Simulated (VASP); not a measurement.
Run report: VN, potential calculation

System: VN (Fm-3m, 2 atoms in the cell).
Method: Kohn-Sham DFT of a periodic cell, r2SCAN, VASP PAW PBE potentials, recommended, no spin polarisation (VASP 6.6.1).

The structure was built on a prototype by a generator; it need not be a known phase.

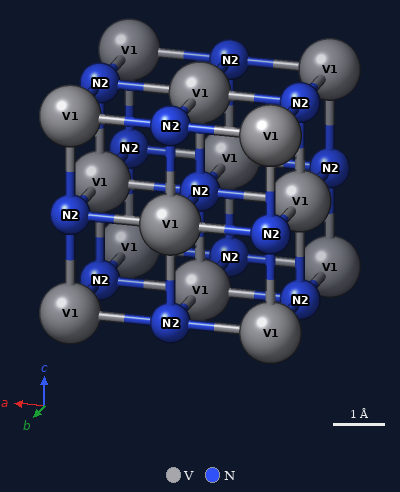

Fig. 1: The structure as given in the input (ball-and-stick view of the cell 4 times as large as that of the calculation, set on its symmetry axes, seen at an oblique angle; atoms are numbered from 1 in the order of the input).

**INCAR**
```
SYSTEM = VN
PREC = Accurate
ENCUT = 520
EDIFF = 1E-6
ISMEAR = 1
SIGMA = 0.1
LREAL = .FALSE.
LASPH = .TRUE.
NELM = 120
ALGO = Normal
ISIF = 2
LWAVE = .FALSE.
LCHARG = .TRUE.
METAGGA = R2SCAN
LMIXTAU = .TRUE.
LVHAR = .TRUE.
```

**KPOINTS**
```
regular mesh
0
G
  18 18 18
  0 0 0
```

**POSCAR**
```
VN                                      
1.0
   -0.0000000000      2.0529539780      2.0529539780
    2.0529539780      0.0000000000      2.0529539780
    2.0529539780      2.0529539780      0.0000000000
  V               N             
     1     1
Direct
     0.0000000000000000    0.0000000000000000    0.0000000000000000
     0.5000000000000000    0.5000000000000000    0.5000000000000000
```

Run as:
```bash
cat potpaw_PBE.64/V_sv/POTCAR potpaw_PBE.64/N/POTCAR > POTCAR
mpirun -np 1 vasp_std > vasp.out
```

**OSZICAR**
```
N       E                     dE             d eps       ncg     rms          rms(c)
DAV:   1     0.142983368766E+03    0.14298E+03   -0.10275E+04  5086   0.161E+03
DAV:   2    -0.281126903117E+02   -0.17110E+03   -0.16613E+03  5460   0.440E+02
DAV:   3    -0.358605088894E+02   -0.77478E+01   -0.76349E+01  5479   0.964E+01
DAV:   4    -0.359848623347E+02   -0.12435E+00   -0.12379E+00  5823   0.115E+01
DAV:   5    -0.359870719949E+02   -0.22097E-02   -0.22093E-02  5709   0.120E+00    0.334E+01
DAV:   6    -0.256046600328E+02    0.10382E+02   -0.35486E+01  6600   0.867E+01    0.846E+00
DAV:   7    -0.256640169365E+02   -0.59357E-01   -0.69350E+00  5278   0.379E+01    0.812E+00
DAV:   8    -0.256165671536E+02    0.47450E-01   -0.52814E-01  5240   0.101E+01    0.130E+00
DAV:   9    -0.256208109074E+02   -0.42438E-02   -0.95074E-02  5160   0.361E+00    0.231E-01
DAV:  10    -0.256036663485E+02    0.17145E-01   -0.15670E-02  5125   0.178E+00    0.158E-01
DAV:  11    -0.256017108867E+02    0.19555E-02   -0.52943E-03  5090   0.932E-01    0.128E-01
DAV:  12    -0.256044201990E+02   -0.27093E-02   -0.21994E-03  5070   0.505E-01    0.394E-02
DAV:  13    -0.256039616272E+02    0.45857E-03   -0.40397E-04  5185   0.273E-01    0.139E-02
DAV:  14    -0.256040003362E+02   -0.38709E-04   -0.29630E-05  5090   0.652E-02    0.578E-03
DAV:  15    -0.256039992056E+02    0.11307E-05   -0.65806E-07  3055   0.116E-02    0.363E-03
DAV:  16    -0.256040015338E+02   -0.23283E-05   -0.98318E-07  2555   0.132E-02    0.239E-03
DAV:  17    -0.256040008406E+02    0.69324E-06   -0.29612E-07  2545   0.727E-03
   1 F= -.25604001E+02 E0= -.25604271E+02  d E =0.811619E-03
```

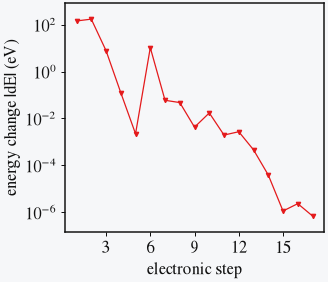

Fig. 2: Convergence of the self-consistent field: energy change |dE| against the electronic step. It takes 17 electronic steps. The density is held fixed in the first few steps, and dE rises again when its update begins.

**Parts of OUTCAR**
```
SYSTEM = VN
   PREC = Accurate
   ENCUT = 520
   EDIFF = 1E-6
   ISMEAR = 1
   LREAL = .FALSE.
   LASPH = .TRUE.
   NELM = 120
   ISIF = 2
   METAGGA = R2SCAN

 ion  position               nearest neighbor table
   1  0.000  0.000  0.000-   2 2.05   2 2.05   2 2.05   2 2.05   2 2.05   2 2.05
   2  0.500  0.500  0.500-   1 2.05   1 2.05   1 2.05   1 2.05   1 2.05   1 2.05

  LATTYP: Found a face centered cubic cell.
 ALAT       =     4.1059079560

  Lattice vectors:

 A1 = (   0.0000000000,   2.0529539780,   2.0529539780)
 A2 = (   2.0529539780,   0.0000000000,   2.0529539780)
 A3 = (   2.0529539780,   2.0529539780,   0.0000000000)

Analysis of symmetry for initial positions (statically):
=====================================================================
 Subroutine PRICEL returns:
 Original cell was already a primitive cell.

 Routine SETGRP: Setting up the symmetry group for a
 face centered cubic supercell.

 Subroutine GETGRP returns: Found 48 space group operations
 (whereof 48 operations were pure point group operations)
 out of a pool of 48 trial point group operations.

The static configuration has the point symmetry O_h .

Analysis of symmetry for dynamics (positions and initial velocities):
=====================================================================
 Subroutine PRICEL returns:
 Original cell was already a primitive cell.

 Routine SETGRP: Setting up the symmetry group for a
 face centered cubic supercell.

 Subroutine GETGRP returns: Found 48 space group operations
 (whereof 48 operations were pure point group operations)
 out of a pool of 48 trial point group operations.

The dynamic configuration has the point symmetry O_h .

 Subroutine INISYM returns: Found 48 space group operations
 (whereof 48 operations are pure point group operations),
 and found     1 'primitive' translations

----------------------------------------------------------------------------------------

                                     Primitive cell

  volume of cell :      17.3048

  direct lattice vectors                    reciprocal lattice vectors
     0.000000000  2.052953978  2.052953978    -0.243551490  0.243551490  0.243551490
     2.052953978  0.000000000  2.052953978     0.243551490 -0.243551490  0.243551490
     2.052953978  2.052953978  0.000000000     0.243551490  0.243551490 -0.243551490

  length of vectors
     2.903315359  2.903315359  2.903315359     0.421843555  0.421843555  0.421843555

  position of ions in fractional coordinates (direct lattice)
     0.000000000  0.000000000  0.000000000
     0.500000000  0.500000000  0.500000000

  ion indices of the primitive-cell ions
   primitive index   ion index
                 1           1
                 2           2

----------------------------------------------------------------------------------------

 KPOINTS: regular mesh

Automatic generation of k-mesh.
 Grid dimensions read from file:
 generate k-points for:   18   18   18

 Generating k-lattice:

  Cartesian coordinates                     Fractional coordinates (reciprocal lattice)
    -0.013530638  0.013530638  0.013530638     0.055555556  0.000000000  0.000000000
     0.013530638 -0.013530638  0.013530638     0.000000000  0.055555556  0.000000000
     0.013530638  0.013530638 -0.013530638     0.000000000  0.000000000  0.055555556

  Length of vectors
     0.023435753  0.023435753  0.023435753

  Shift w.r.t. Gamma in fractional coordinates (k-lattice)
     0.000000000  0.000000000  0.000000000

 Subroutine IBZKPT returns following result:
 ===========================================

 Found    195 irreducible k-points:

 Following reciprocal coordinates:
            Coordinates               Weight
  0.000000  0.000000  0.000000      1.000000
  0.055556  0.000000  0.000000      8.000000
  0.111111  0.000000  0.000000      8.000000
  0.166667  0.000000  0.000000      8.000000
  0.222222  0.000000  0.000000      8.000000
  0.277778  0.000000  0.000000      8.000000
  0.333333  0.000000  0.000000      8.000000
  0.388889  0.000000  0.000000      8.000000
  0.444444  0.000000  0.000000      8.000000
  0.500000  0.000000  0.000000      4.000000
  0.055556  0.055556  0.000000      6.000000
  0.111111  0.055556  0.000000     24.000000
  0.166667  0.055556  0.000000     24.000000
  0.222222  0.055556  0.000000     24.000000
  0.277778  0.055556  0.000000     24.000000
  0.333333  0.055556  0.000000     24.000000
  0.388889  0.055556  0.000000     24.000000
  0.444444  0.055556  0.000000     24.000000
  0.500000  0.055556  0.000000     24.000000
 -0.444444  0.055556  0.000000     24.000000
 -0.388889  0.055556  0.000000     24.000000
 -0.333333  0.055556  0.000000     24.000000
 -0.277778  0.055556  0.000000     24.000000
 -0.222222  0.055556  0.000000     24.000000
 [... further k-points ...]
   k-points           NKPTS =    195   k-points in BZ     NKDIM =    195   number of bands    NBANDS=     13
   number of dos      NEDOS =    301   number of ions     NIONS =      2
   total plane-waves  NPLWV =  13824
   dimension x,y,z NGX =    24 NGY =   24 NGZ =   24
   dimension x,y,z NGXF=    48 NGYF=   48 NGZF=   48
   ions per type =               1   1
   NGX,Y,Z   is equivalent  to a cutoff of  13.74, 13.74, 13.74 a.u.
   NGXF,Y,Z  is equivalent  to a cutoff of  27.49, 27.49, 27.49 a.u.
 SYSTEM =  VN
   PREC   = accura    normal or accurate (medium, high low for compatibility)
   ISTART =      0    job   : 0-new  1-cont  2-samecut
   ICHARG =      2    charge: 1-file 2-atom 10-const
   ISPIN  =      1    spin polarized calculation?
   LNONCOLLINEAR =      F non collinear calculations
   LSORBIT =      F    spin-orbit coupling
   LASPH  =      T    aspherical Exc in radial PAW
   ENCUT  =  520.0 eV  38.22 Ry    6.18 a.u.   5.40  5.40  5.40*2*pi/ulx,y,z
   NELM   =    120;   NELMIN=  2; NELMDL= -5     # of ELM steps
   EDIFF  = 0.1E-05   stopping-criterion for ELM
   LREAL  =      F    real-space projection
   EDIFFG = 0.1E-04   stopping-criterion for IOM
   NSW    =      0    number of steps for IOM
   IBRION =     -1    ionic relax: 0-MD 1-quasi-New 2-CG
   NFREE  =      0    steps in history (QN), initial steepest desc. (CG)
   ISIF   =      2    stress and relaxation
   ISYM   =      2    0-nonsym 1-usesym 2-fastsym
   POTIM  = 0.5000    time-step for ionic-motion
   TEBEG  =    0.0;   TEEND  =   0.0 temperature during run
   PSTRESS=    0.0 pullay stress
   NELECT =      18.0000    total number of electrons
   NUPDOWN=      -1.0000    fix difference up-down
   EMIN   =  10.00;   EMAX   =-10.00  energy-range for DOS
   EFERMI =   0.00;   METHOD = LEGACY
   ISMEAR =     1;   SIGMA  =   0.10  broadening in eV -4-tet -1-fermi 0-gaus
   EFERMI_NEDOS =   21; number of points for ismear=-14 and -15
   IALGO  =     38    algorithm
   IMIX   =      4    mixing-type and parameters
     AMIX     =   0.40;   BMIX     =  1.00
     AMIX_MAG =   1.60;   BMIX_MAG =  1.00
  volume/ion in A,a.u.               =       8.65        58.39
  Fermi-wavevector in a.u.,A,eV,Ry     =   1.658733  3.134551 37.434998  2.751395
  Thomas-Fermi vector in A             =   2.746263
   LORBIT       =      0    0 simple, 1 ext, 2 COOP (PROOUT), +10 PAW based schemes
   METAGGA = R2SCAN    functional components
   LHFCALC =     F    Hartree Fock is set to
   AEXX    =    0.0000 exact exchange contribution
   IVDW    =     0    specifies the selected vdW correction
   LEPSILON=     F    determine dielectric tensor
   LRPA    =     F    only Hartree local field effects (RPA)
 non-spin polarized calculation
 Methfessel and Paxton  Order N= 1 SIGMA  =   0.10
  energy-cutoff  :      520.00
  volume of cell :       17.30
 maximum number of plane-waves:       486
 NGX is ok and might be reduce to    24
   NGX = 11   NGY = 11   NGZ = 11

 number of electron      18.0000006 magnetization

 Free energy of the ion-electron system (eV)
  ---------------------------------------------------
  ext. energy  EPLUGINS =         0.00000000
  ---------------------------------------------------
  free energy    TOTEN  =       -25.60400084 eV

  energy without entropy =      -25.60481246  energy(sigma->0) =      -25.60427138

 E-fermi :  12.2471     XC(G=0): -14.6264     alpha+bet :-19.5677

 val. band max:       12.2396039960   @ k =  -0.3333   0.1667   0.0556
 cond. band min:      12.2503636243   @ k =   0.3333   0.1111   0.0556
 fundamental gap:      0.0107596283
 Fermi energy:        12.2470813157

 k-point     1 :       0.0000    0.0000    0.0000
  band No.  band energies     occupation
      1     -55.8921      2.00000
      2     -28.3972      2.00000
      3     -28.3972      2.00000
      4     -28.3972      2.00000
      5      -6.9322      2.00000
      6       9.7289      2.00000
      7       9.7289      2.00000
      8       9.7289      2.00000
      9      10.6386      2.00000
     10      10.6386      2.00000
     11      10.6386      2.00000
     12      11.8272      2.00000
     13      11.8272      2.00000

 k-point     2 :       0.0556    0.0000    0.0000
  band No.  band energies     occupation
      1     -55.8898      2.00000
      2     -28.4137      2.00000
      3     -28.3987      2.00000
      4     -28.3986      2.00000
      5      -6.8670      2.00000
      6       9.2435      2.00000
      7       9.3462      2.00000
      8       9.3462      2.00000
      9      10.7531      2.00000
     10      10.7531      2.00000
     11      10.9439      2.00000
     12      12.1964      1.74780
     13      12.1964      1.74775

 k-point     3 :       0.1111    0.0000    0.0000
  band No.  band energies     occupation
      1     -55.8830      2.00000
      2     -28.4608      2.00000
      3     -28.4028      2.00000
      4     -28.4028      2.00000
      5      -6.6753      2.00000
      6       8.3455      2.00000
      7       8.6493      2.00000
      8       8.6493      2.00000
      9      10.9504      2.00000
     10      10.9504      2.00000
     11      11.3573      2.00000
     12      12.9915     -0.00000
     13      12.9915     -0.00000

 k-point     4 :       0.1667    0.0000    0.0000
  band No.  band energies     occupation
      1     -55.8727      2.00000
      2     -28.5323      2.00000
      3     -28.4092      2.00000
      4     -28.4092      2.00000
      5      -6.3702      2.00000
      6       7.3186      2.00000
      7       7.9398      2.00000
      8       7.9398      2.00000
      9      11.2121      2.00000
     10      11.2121      2.00000
     11      11.7199      2.00000
     12      13.9058     -0.00000
     13      13.9058     -0.00000

 k-point     5 :       0.2222    0.0000    0.0000
  band No.  band energies     occupation
      1     -55.8600      2.00000
      2     -28.6190      2.00000
      3     -28.4169      2.00000
      4     -28.4169      2.00000
      5      -5.9730      2.00000
      6       6.2591      2.00000
      7       7.2951      2.00000
      8       7.2951      2.00000
      9      11.5354      2.00000
     10      11.5354      2.00000
     11      12.0701      2.03121
     12      14.8245      0.00000
     13      14.8245      0.00000

 [... the levels of 18 k-points are left out ...]

 k-point    24 :      -0.2222    0.0556    0.0000
  band No.  band energies     occupation
      1     -55.8539      2.00000
      2     -28.6505      2.00000
      3     -28.4375      2.00000
      4     -28.4129      2.00000
      5      -5.7895      2.00000
      6       5.8221      2.00000
      7       6.9235      2.00000
      8       7.2571      2.00000
      9      11.4733      2.00000
     10      11.8104      2.00000
     11      12.3528     -0.06012
     12      14.5753      0.00000
     13      15.6190      0.00000

 [... further k-points ...]

------------------------ aborting loop because EDIFF is reached ----------------------------------------

  FORCE on cell =-STRESS in cart. coord.  units (eV):
  Direction    XX          YY          ZZ          XY          YZ          ZX
  --------------------------------------------------------------------------------------
  -------------------------------------------------------------------------------------
  Total       -0.0157933     -0.0157933     -0.0157933      0.0000000     -0.0000000      0.0000000
  in kB       -1.4622328     -1.4622328     -1.4622328      0.0000000     -0.0000000      0.0000000
  external PRESSURE =      -1.4622328 kB  Pullay stress =       0.0000000 kB

 VOLUME and BASIS-vectors are now :
 -----------------------------------------------------------------------------
  energy-cutoff  :      520.00
  volume of cell :       17.30
      direct lattice vectors                 reciprocal lattice vectors
     0.000000000  2.052953978  2.052953978    -0.243551490  0.243551490  0.243551490
     2.052953978  0.000000000  2.052953978     0.243551490 -0.243551490  0.243551490
     2.052953978  2.052953978  0.000000000     0.243551490  0.243551490 -0.243551490

 POSITION                                       TOTAL-FORCE (eV/Angst)
 -----------------------------------------------------------------------------------
      0.00000      0.00000      0.00000         0.000000     -0.000000      0.000000
      2.05295      2.05295      2.05295        -0.000000      0.000000     -0.000000
 -----------------------------------------------------------------------------------
    total drift:                                0.000000     -0.000000     -0.000000

  FREE ENERGIE OF THE ION-ELECTRON SYSTEM (eV)
  ---------------------------------------------------
  free  energy   TOTEN  =       -25.6040008406 eV

  energy  without entropy=      -25.6048124595  energy(sigma->0) =      -25.60427138
```

**CONTCAR**
```
VN
   1.00000000000000
     0.0000000000000000    2.0529539780000001    2.0529539780000001
     2.0529539780000001    0.0000000000000000    2.0529539780000001
     2.0529539780000001    2.0529539780000001    0.0000000000000000
  V               N
     1     1
Direct
     0.0000000000000000    0.0000000000000000    0.0000000000000000
     0.5000000000000000    0.5000000000000000    0.5000000000000000

  0.00000000E+00  0.00000000E+00  0.00000000E+00
  0.00000000E+00  0.00000000E+00  0.00000000E+00
```

**Summary**

```tsv
quantity	value
outcome	converged
space group (tolerance 0.01 Å)	Fm-3m (225)
electrons treated	18
free energy	−25.6040 eV
Fermi energy of the self-consistent step	12.247 eV
gap on the k-point mesh	none (metallic)
pressure	−0.15 GPa
largest force (length of the vector)	under 0.001 eV/Å
hardware	1 thread of Intel Xeon (Granite Rapids), 120 GiB of memory available, shared host
wall time	65 s
peak memory	0.18 GiB
```

The run has no spin polarisation, so a magnetic state may lie lower.
